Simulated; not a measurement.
System: B (space group P6/mmm).

How it was computed, with an electronic-structure code: plane-wave DFT, scalar-relativistic PAW made under PBE with cores redone for the functional, no dispersion; the given relaxed cell is scaled uniformly, energy at zero smearing counts from the unscaled cell, pressure at the given Fermi-Dirac smearing is positive in compression. All runs: no spin polarisation.

```json
{"setting": "wave cutoff", "value": "420 eV"}
{"setting": "smearing width", "value": "0.1 eV"}
```

Settings that differ: LDA: k mesh 14×14×13; BLYP: k mesh 14×14×12; V(given) differs: LDA 6.45 Å³/atom, BLYP 6.97 Å³/atom.

What does the calculation give for the pressure against V/V(given), with one curve for each functional? The cases: LDA; BLYP.

The fitted equilibrium volumes, smallest first, are LDA 6.448, BLYP 6.971 Å³/atom. The fitted bulk moduli, smallest first, are BLYP 197, LDA 245 GPa. For LDA, the pressure falls from 39.50 GPa at V/V(given) 0.88 to −22.52 GPa at 1.12, and changes sign near 1.00. For BLYP, the pressure falls from 32.25 GPa at V/V(given) 0.88 to −17.85 GPa at 1.12, and changes sign near 1.00.

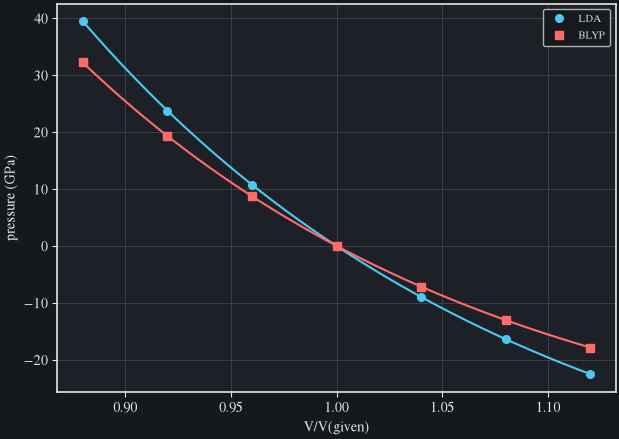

Time and hardware: 14 timed runs behind this (inputs of 3 atoms) needed 0.78 to 1.2 s of wall time each (median 0.86 s), on 2 threads (processor not recorded). The program was a development build.
